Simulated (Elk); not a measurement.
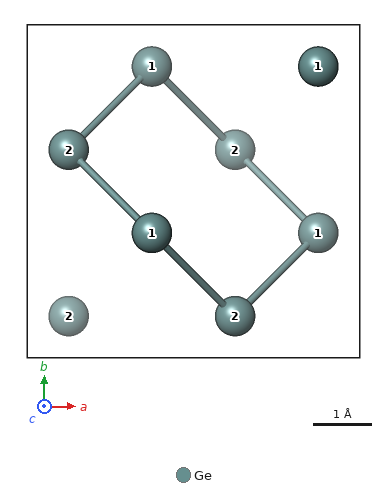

The structure as given in the input (ball-and-stick view of the cell 4 times as large as that of the calculation, set on its symmetry axes, along the c axis; atoms are numbered from 1 in the order of the input). Near neighbours in the crystal (not all of them lie inside the picture): Ge has 4 Ge at 2.50 Å.

# Ge: density-of-states calculation

Ge (2 atoms in the cell), computed with DFT, PBEsol, all-electron APW+lo, Dirac cores, scalar-relativistic bands, no spin polarisation (Elk 11.2.3 (patched build)).

The structure was built on a prototype by a generator; it need not be a known phase.

### Standard output
```
┌─────────────────────────────────┐
│ Elk code version 11.2.3 started │
└─────────────────────────────────┘

Info(readinput): the functional depends on the density's gradient
 twice the muffin-tin radial points are taken where nrmtscf is not given

┌──────────────────┐
│ Current task : 0 │
└──────────────────┘

Info(findsymcrys): atomic basis shift (lattice) :
  0.5000000000      0.5000000000      0.5000000000
See GEOMETRY.OUT for new atomic positions

Warning(gndstate): core states of species 1 leak from the muffin-tin :   0.8359902649E-03

┌───────────────────┐
│ Current task : 10 │
└───────────────────┘

Info(writedos):
 Total density of states written to TDOS.OUT

 Partial density of states written to PDOS_Sss_Aaaaa.OUT
 for all species and atoms

 Spin-quantisation axis :    0.000000000       0.000000000       1.000000000

 Eigenvalues of a random matrix symmetrised with the site
 symmetries in the Yₗₘ basis written to ELMIREP.OUT for all
 species and atoms. Degenerate eigenvalues correspond to
 irreducible representations of each site symmetry group

 Interstitial density of states written to IDOS.OUT

 Fermi energy is at zero in plots

 DOS units are states/Hartree/unit cell

┌──────────────────┐
│ Elk code stopped │
└──────────────────┘
```

### INFO.OUT (set-up, first and last loops)
```
┌─────────────────────────┐
│ Elk code version 11.2.3 │
└─────────────────────────┘

All units are atomic (Hartree, Bohr, etc.)

┌─────────────────────────────────────────────────┐
│ Ground-state run starting from atomic densities │
└─────────────────────────────────────────────────┘

Lattice vectors :
   0.000000000       5.453713108       5.453713108
   5.453713108       0.000000000       5.453713108
   5.453713108       5.453713108       0.000000000

Reciprocal lattice vectors :
 -0.5760465561      0.5760465561      0.5760465561
  0.5760465561     -0.5760465561      0.5760465561
  0.5760465561      0.5760465561     -0.5760465561

Unit cell volume      :    324.4194325
Brillouin zone volume :   0.7645972732

Muffin-tin inner radius fraction :   0.1000000000E-01

Nuclei treated as point charges

Species : 1 (Ge)
 parameters loaded from : Ge.in
 name : germanium
 nuclear charge    :   -32.00000000
 electronic charge :    32.00000000
 atomic mass :    132414.6196
 muffin-tin radius :    2.240000000
 number of radial points in muffin-tin :    749
 inner part over the whole radius :   0.9660416419E-02
 number on inner part of muffin-tin    :    533
 approximate nuclear radius :   0.7637961215E-04
 number of mesh points to nuclear radius :    270
 atomic positions (lattice), magnetic fields (Cartesian) :
  1 :   0.37500000  0.37500000  0.37500000    0.00000000  0.00000000  0.00000000
  2 :  -0.37500000 -0.37500000 -0.37500000    0.00000000  0.00000000  0.00000000

Total number of atoms per unit cell :    2
Total muffin-tin volume :    94.15917832
 ratio of muffin-tin to unit cell volume :   0.2902390205

Spin treatment :
 spin-unpolarised

Number of Bravais lattice symmetries :   48
Number of crystal symmetries         :   48
Crystal has inversion symmetry
Real symmetric eigensolver will be used

k-point grid :      6     6     6
k-point offset :    0.000000000       0.000000000       0.000000000
k-point set is reduced with full crystal symmetry group
Total number of k-points :       16

Muffin-tin radius times maximum |G+k| :    7.000000000
 using average radius
Maximum |G+k| for APW functions       :    3.125000000
Maximum (1/2)|G+k|²                   :    4.882812500
Maximum |G| for potential and density :    12.00000000
Constant for pseudocharge density :    7
 order of it for each species :   14
 order of it for pair densities of each species (exact exchange by exxq0 0: 14) :   10
Radial integration step length :    4

G-vector grid sizes :     30    30    30
Number of G-vectors :     9409

Maximum angular momentum used for
 APW functions            :    8
 outer part of muffin-tin :    6
 inner part of muffin-tin :    3

Total nuclear charge    :   -64.00000000
Total core charge       :    36.00000000
Total valence charge    :    28.00000000
Total excess charge     :    0.000000000
Total electronic charge :    64.00000000

Effective Wigner radius, rₛ :    1.065645509

Number of empty states         :     20
Total number of valence states :     35
Total number of core states    :     36

Third-order local-orbitals added for an l without core states : T
Total number of local-orbitals :     40

Exchange-correlation functional :     22     0     0
 PBEsol, Phys. Rev. Lett. 100, 136406 (2008)
 gradient requirement :    1
 generalised gradient approximation (GGA)

Smearing type :    3
 Fermi-Dirac
Smearing width :   0.1000000000E-02
Effective electronic temperature (K) :    315.7750248

Mixing type :    3
 Broyden mixing, J. Phys. A: Math. Gen. 17, L317 (1984)

Kohn-Sham potential initialised from atomic data

┌──────────────────────────────┐
│ Self-consistent loop started │
└──────────────────────────────┘

┌─────────────────┐
│ Loop number : 1 │
└─────────────────┘

Energies :
 Fermi                       :     0.90851207688573E-01
 sum of occupied eigenvalues :     -2421.2653549885
 electron kinetic            :      4282.2265184234
 core electron kinetic       :      3968.6697749089
 Coulomb                     :     -8321.3303958914
 Coulomb potential           :     -6494.9081881598
 nuclear-nuclear             :     -505.71794763253
 electron-nuclear            :     -9146.1662949412
 Hartree                     :      1330.5538466824
 Madelung                    :     -5073.8763018115
 xc potential                :     -208.58368525213
 exchange                    :     -152.78728016566
 correlation                 :     -3.5586819531062
 electron entropic           :    -0.19801856530900E-04
 total energy                :     -4195.4498593886

Charges :
 core                        :    36.00000000
 valence                     :    28.00000000
 interstitial                :    3.664622840
 muffin-tins (core leakage)
  species : 1 (Ge)
   atom 1                    :    30.16768858     (  0.8602296894E-03)
   atom 2                    :    30.16768858     (  0.8602296894E-03)
 total in muffin-tins        :    60.33537716
 total calculated charge     :    63.99829180
 total charge                :    64.00000000
 error                       :   0.1708197967E-02

┌─────────────────┐
│ Loop number : 2 │
└─────────────────┘

Energies :
 Fermi                       :     0.91627767635068E-01
 sum of occupied eigenvalues :     -2421.2317155875
 electron kinetic            :      4281.7793861894
 core electron kinetic       :      3968.3962226852
 Coulomb                     :     -8321.3499698096
 Coulomb potential           :     -6494.9066223619
 nuclear-nuclear             :     -505.71794763253
 electron-nuclear            :     -9146.2066952614
 Hartree                     :      1330.5746730843
 Madelung                    :     -5073.8966586287
 xc potential                :     -208.10447941494
 exchange                    :     -152.78848575418
 correlation                 :     -3.5587012560895
 electron entropic           :    -0.19933372155369E-04
 total energy                :     -4195.9177905639

Charges :
 core                        :    36.00000000
 valence                     :    28.00000000
 interstitial                :    3.664851171
 muffin-tins (core leakage)
  species : 1 (Ge)
   atom 1                    :    30.16757441     (  0.8598975509E-03)
   atom 2                    :    30.16757441     (  0.8598975509E-03)
 total in muffin-tins        :    60.33514883
 total calculated charge     :    63.99829256
 total charge                :    64.00000000
 error                       :   0.1707441221E-02

RMS change in Kohn-Sham potential (target) :   0.1185221974     (  0.1000000000E-05)
Absolute change in total energy (target)   :   0.4679311753     (  0.1000000000E-04)

[... loops left out ...]

┌──────────────────┐
│ Loop number : 14 │
└──────────────────┘

Energies :
 Fermi                       :     0.17469892571705
 sum of occupied eigenvalues :     -2416.6691317738
 electron kinetic            :      4283.2812184533
 core electron kinetic       :      3968.7132177682
 Coulomb                     :     -8322.0173670280
 Coulomb potential           :     -6494.8041675583
 nuclear-nuclear             :     -505.71794763253
 electron-nuclear            :     -9147.6313478321
 Hartree                     :      1331.3319284366
 Madelung                    :     -5074.6152832489
 xc potential                :     -205.14618266874
 exchange                    :     -152.83438115036
 correlation                 :     -3.5598025035543
 electron entropic           :    -0.34007243257154E-04
 total energy                :     -4195.1303662359

Charges :
 core                        :    36.00000000
 valence                     :    28.00000000
 interstitial                :    3.692180551
 muffin-tins (core leakage)
  species : 1 (Ge)
   atom 1                    :    30.15390972     (  0.8359902826E-03)
   atom 2                    :    30.15390972     (  0.8359902826E-03)
 total in muffin-tins        :    60.30781945
 total calculated charge     :    63.99835259
 total charge                :    64.00000000
 error                       :   0.1647409661E-02

RMS change in Kohn-Sham potential (target) :   0.1459367032E-07 (  0.1000000000E-05)
Absolute change in total energy (target)   :   0.8923288988E-05 (  0.1000000000E-04)

Convergence targets achieved

┌──────────────────┐
│ Loop number : 15 │
└──────────────────┘

Energies :
 Fermi                       :     0.17469892413918
 sum of occupied eigenvalues :     -2416.6691323641
 electron kinetic            :      4283.2812178824
 core electron kinetic       :      3968.7132174122
 Coulomb                     :     -8322.0173667894
 Coulomb potential           :     -6494.8041675100
 nuclear-nuclear             :     -505.71794763253
 electron-nuclear            :     -9147.6313473974
 Hartree                     :      1331.3319282405
 Madelung                    :     -5074.6152830344
 xc potential                :     -205.14618273651
 exchange                    :     -152.83438114517
 correlation                 :     -3.5598025045057
 electron entropic           :    -0.34007206671878E-04
 total energy                :     -4195.1303665639

Charges :
 core                        :    36.00000000
 valence                     :    28.00000000
 interstitial                :    3.692180578
 muffin-tins (core leakage)
  species : 1 (Ge)
   atom 1                    :    30.15390971     (  0.8359902649E-03)
   atom 2                    :    30.15390971     (  0.8359902649E-03)
 total in muffin-tins        :    60.30781942
 total calculated charge     :    63.99835259
 total charge                :    64.00000000
 error                       :   0.1647409650E-02

┌──────────────────────────────┐
│ Self-consistent loop stopped │
└──────────────────────────────┘

Warning : core states of species 1 leak from the muffin-tin :   0.8359902649E-03

Wrote STATE.OUT
```

### File EVALCORE.OUT
```
Species :    1 (Ge), atom :    1
 n =  1, l =  0, k =  1 :   -402.0061496
 n =  2, l =  0, k =  1 :   -49.99696091
 n =  2, l =  1, k =  1 :   -44.44459774
 n =  2, l =  1, k =  2 :   -43.27480583
 n =  3, l =  0, k =  1 :   -5.824319365
 n =  3, l =  1, k =  1 :   -3.994769930
 n =  3, l =  1, k =  2 :   -3.837570320

Species :    1 (Ge), atom :    2
 n =  1, l =  0, k =  1 :   -402.0061496
 n =  2, l =  0, k =  1 :   -49.99696091
 n =  2, l =  1, k =  1 :   -44.44459774
 n =  2, l =  1, k =  2 :   -43.27480583
 n =  3, l =  0, k =  1 :   -5.824319365
 n =  3, l =  1, k =  1 :   -3.994769930
 n =  3, l =  1, k =  2 :   -3.837570320
```

### File LINENGY.OUT
```
Species : 1 (Ge), atom : 1
 APW functions :
  l = 0, energy derivative = 0 :   0.1500000000
  l = 1, energy derivative = 0 :   0.1500000000
  l = 2, energy derivative = 0 :   0.1500000000
  l = 3, energy derivative = 0 :   0.1500000000
  l = 4, energy derivative = 0 :   0.1500000000
  l = 5, energy derivative = 0 :   0.1500000000
  l = 6, energy derivative = 0 :   0.1500000000
  l = 7, energy derivative = 0 :   0.1500000000
  l = 8, energy derivative = 0 :   0.1500000000
 local-orbital functions :
  l.o. = 1, l = 0, energy derivative = 0 :   0.1500000000
  l.o. = 1, l = 0, energy derivative = 1 :   0.1500000000
  l.o. = 2, l = 1, energy derivative = 0 :   0.1500000000
  l.o. = 2, l = 1, energy derivative = 1 :   0.1500000000
  l.o. = 3, l = 2, energy derivative = 0 :   0.1500000000
  l.o. = 3, l = 2, energy derivative = 1 :   0.1500000000
  l.o. = 4, l = 2, energy derivative = 0 :   0.1500000000
  l.o. = 4, l = 2, energy derivative = 0 :  -0.7248294503
  l.o. = 5, l = 0, energy derivative = 0 :   0.1500000000
  l.o. = 5, l = 0, energy derivative = 0 :   0.2666741655
  l.o. = 6, l = 2, energy derivative = 0 :   0.1500000000
  l.o. = 6, l = 2, energy derivative = 1 :   0.1500000000
  l.o. = 6, l = 2, energy derivative = 2 :   0.1500000000

Species : 1 (Ge), atom : 2
 APW functions :
  l = 0, energy derivative = 0 :   0.1500000000
  l = 1, energy derivative = 0 :   0.1500000000
  l = 2, energy derivative = 0 :   0.1500000000
  l = 3, energy derivative = 0 :   0.1500000000
  l = 4, energy derivative = 0 :   0.1500000000
  l = 5, energy derivative = 0 :   0.1500000000
  l = 6, energy derivative = 0 :   0.1500000000
  l = 7, energy derivative = 0 :   0.1500000000
  l = 8, energy derivative = 0 :   0.1500000000
 local-orbital functions :
  l.o. = 1, l = 0, energy derivative = 0 :   0.1500000000
  l.o. = 1, l = 0, energy derivative = 1 :   0.1500000000
  l.o. = 2, l = 1, energy derivative = 0 :   0.1500000000
  l.o. = 2, l = 1, energy derivative = 1 :   0.1500000000
  l.o. = 3, l = 2, energy derivative = 0 :   0.1500000000
  l.o. = 3, l = 2, energy derivative = 1 :   0.1500000000
  l.o. = 4, l = 2, energy derivative = 0 :   0.1500000000
  l.o. = 4, l = 2, energy derivative = 0 :  -0.7248294503
  l.o. = 5, l = 0, energy derivative = 0 :   0.1500000000
  l.o. = 5, l = 0, energy derivative = 0 :   0.2666741655
  l.o. = 6, l = 2, energy derivative = 0 :   0.1500000000
  l.o. = 6, l = 2, energy derivative = 1 :   0.1500000000
  l.o. = 6, l = 2, energy derivative = 2 :   0.1500000000
```

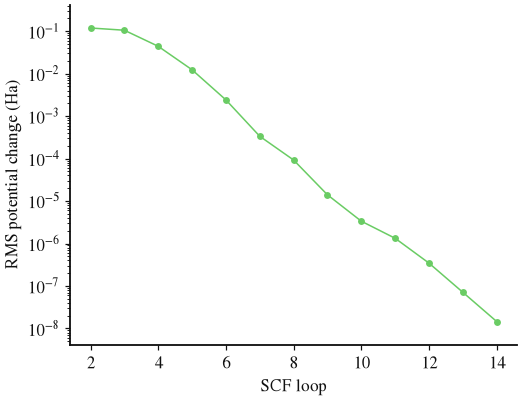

Convergence of the self-consistent field: RMS potential change against the SCF loop. The residual falls at every step.

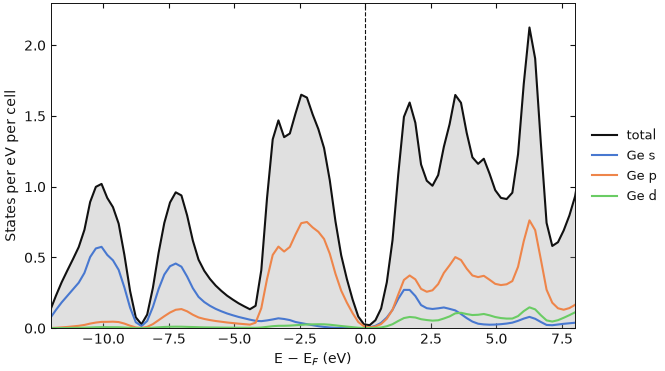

Density of states (resolved by atom and angular momentum inside the muffin-tin spheres), with energies from the Fermi level.

This output came from the following input.

### The input (elk.in)
```
tasks
  0
  10

xctype
  22

rgkmax
  7.0

gmaxvr
  12.0

lmaxapw
  8

lmaxo
  6

lmaxi
  3

nrmtscf
  1.5

nempty
  10

epspot
  1e-06

epsengy
  1e-05

maxscl
  120

lradstp
  4

swidth
  0.001

sppath
  './'

avec
  0.00000000000 5.45371310804 5.45371310804
  5.45371310804 0.00000000000 5.45371310804
  5.45371310804 5.45371310804 0.00000000000

atoms
  1
  'Ge.in'
  2
  0.875000000000 0.875000000000 0.875000000000   0.000 0.000 0.000
  0.125000000000 0.125000000000 0.125000000000   0.000 0.000 0.000

ngridk
  6 6 6

wplot
  150 100 1
  -0.45 0.75
```

### Species file Ge.in
```
 'Ge'                                       : spsymb
 'germanium'                                : spname
  -32.0000                                  : spzn
   132414.6196                              : spmass
  0.353553E-06    2.2400    46.1060    500    : rminsp, rmt, rmaxsp, nrmt
  12                                        : nstsp
   1   0   1   2.00000  T                   : nsp, lsp, ksp, occsp, spcore
   2   0   1   2.00000  T
   2   1   1   2.00000  T
   2   1   2   4.00000  T
   3   0   1   2.00000  T
   3   1   1   2.00000  T
   3   1   2   4.00000  T
   3   2   2   4.00000  F
   3   2   3   6.00000  F
   4   0   1   2.00000  F
   4   1   1   1.00000  F
   4   1   2   1.00000  F
   1                                        : apword
    0.1500   0  F                           : apwe0, apwdm, apwve
   0                                        : nlx
   5                                        : nlorb
   0   2                                    : lorbl, lorbord
    0.1500   0  F                           : lorbe0, lorbdm, lorbve
    0.1500   1  F
   1   2                                    : lorbl, lorbord
    0.1500   0  F                           : lorbe0, lorbdm, lorbve
    0.1500   1  F
   2   2                                    : lorbl, lorbord
    0.1500   0  F                           : lorbe0, lorbdm, lorbve
    0.1500   1  F
   2   2                                    : lorbl, lorbord
    0.1500   0  F                           : lorbe0, lorbdm, lorbve
   -1.0759   0  T
   0   2                                    : lorbl, lorbord
    0.1500   0  F                           : lorbe0, lorbdm, lorbve
   -0.4380   0  T
```

Run as:
```bash
OMP_NUM_THREADS=1 elk
```

### Results in brief

| quantity | value |
| --- | --- |
| outcome | converged |
| space group (tolerance 0.01 Å) | Fd-3m (227) |
| total energy | −4195.130367 hartree |
| Fermi energy | 0.174699 hartree |
| hardware | 1 thread of Intel Xeon (Granite Rapids), 64 GiB of memory available, shared host |
| wall time | 10 s |
| peak memory | 0.05 GiB |

### Notes

The program warns: core states of species 1 leak from the muffin-tin.
